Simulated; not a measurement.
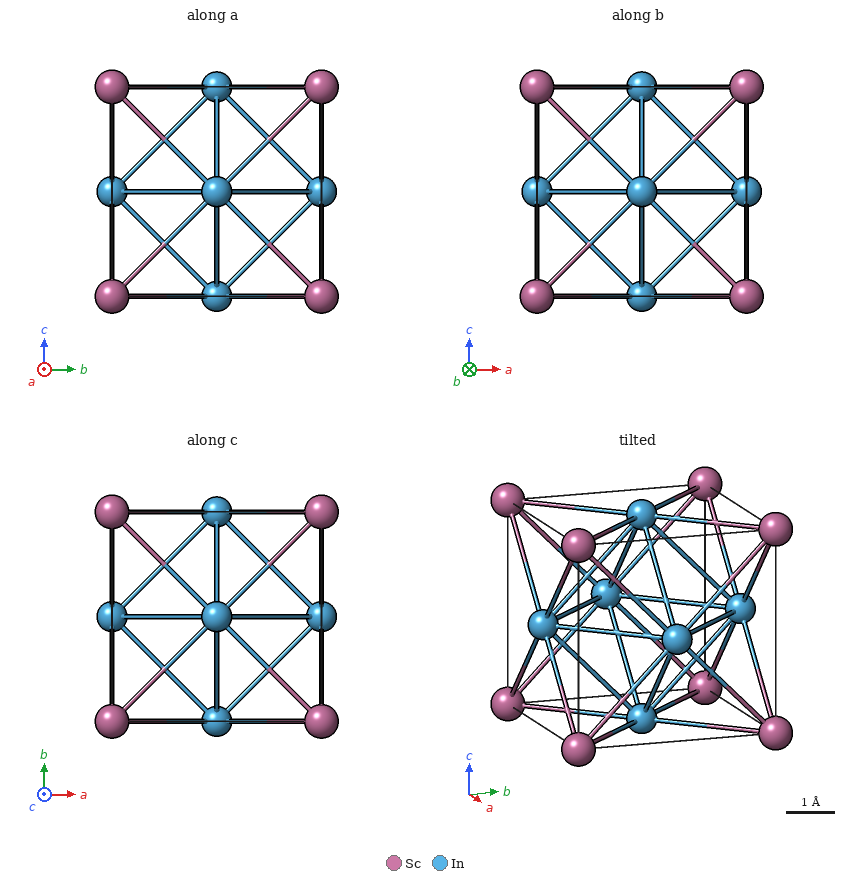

Shown here is a ball-and-stick view of the crystal, taken along the a axis, along the b axis, along the c axis and slightly off an axis. The conventional unit cell is outlined; an atom on or near a face, edge or corner is repeated at each equivalent position.

Lattice parameters: a = 4.400 Å, b = 4.400 Å, c = 4.400 Å, α = 90.00°, β = 90.00°, γ = 90.00°. Put a along x and b in the xy plane.

Give the atomic positions as a POSCAR file.

Answer.
```
Sc In
1.0
     4.400    0.000    0.000
     0.000    4.400    0.000
     0.000    0.000    4.400
Sc In
1 3
Direct
  0.0000 0.0000 0.0000
  0.0000 0.5000 0.5000
  0.5000 0.5000 0.0000
  0.5000 0.0000 0.5000
```

The model was built from a structure type known for this compound. Earlier steps of the study may have refined or changed the cell and positions. It went into a calculation with the program.

At this level of theory the cell isn't at rest (compressed, at 7 GPa), so its distances can differ from those at equilibrium, the more so the softer the solid.

A run of the PBE single point with spin-orbit coupling behind this (4 atoms in its input) took 2.2 min on 8 threads of Intel Xeon 6975P-C (Granite Rapids), with a peak memory of 3.2 GiB. The host was shared with other jobs. The program was a development build.
